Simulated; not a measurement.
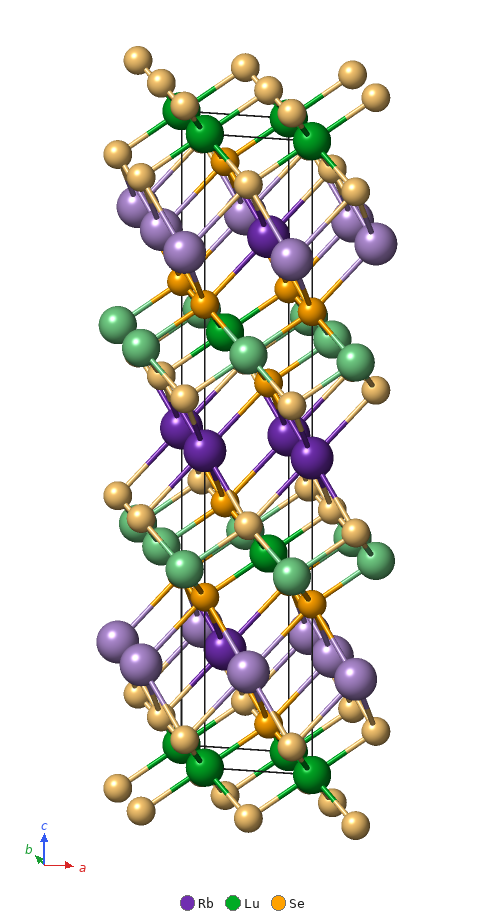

A ball-and-stick picture of a crystal structure, seen slightly off an axis. Lines trace the edges of the conventional unit cell. Bonds that leave the box are completed with the atoms at their other ends, in fainter colours.

RbLuSe₂, space group R-3m (No. 166), a = 4.169 Å, b = 4.169 Å, c = 23.929 Å, α = 90.00°, β = 90.00°, γ = 120.00°. The model was built from a structure type known for this compound. Earlier steps of the study may have refined or changed the cell and positions. It was run through an electronic-structure code as a DFT input.

This one geometry was computed with an electronic-structure code (DFT, plane waves, PAW) at four levels of theory: PBE with spin-orbit coupling, r2SCAN, PBEsol and LDA.

Q: Which level gives the highest pressure at this volume, and what does that say about its equilibrium volume?

A: Highest: PBE with spin-orbit coupling (-0.1 GPa), which points to the largest equilibrium volume. Lowest, with the smallest volume: LDA (-3.9 GPa). Levels within 0.5 GPa of each other can't be told apart.

Q: How does the band gap change with the level of theory?

A: LDA: a gap of 1.82 eV on the k-mesh; PBE with spin-orbit coupling: a gap of 1.83 eV on the k-mesh; PBEsol: a gap of 1.90 eV on the k-mesh; r2SCAN: a gap of 2.40 eV on the k-mesh.

Q: Collect the results in a table.

A:
| level | cutoff (eV) | k-mesh of the run's cell | gap (eV) | pressure (GPa) |
| --- | --- | --- | --- | --- |
| PBE with spin-orbit coupling | 420 | 10×10×10 | 1.83 | -0.1 |
| r2SCAN | 500 | 10×10×10 | 2.40 | -0.9 |
| PBEsol | 420 | 10×10×10 | 1.90 | -2.2 |
| LDA | 420 | 10×10×10 | 1.82 | -3.9 |

Gaps are taken on the k-mesh, the band path or extra points of each run.

Wall times with 4 atoms in the input: LDA single point, 9.5 s; PBEsol single point, 9.8 s; r2SCAN single point, 20 s; PBE single point with spin-orbit coupling, 81 s. They ran on 2 threads of Intel Xeon 6975P-C (Granite Rapids). Launch command: `dft run input.yaml --threads 2 --pin off --max-ram 2662MiB --backend cpu --events-out ev --progress --plain --runs-dir out`. Each time covers all that its run computed. The hosts were shared with other jobs. The program was a development build.
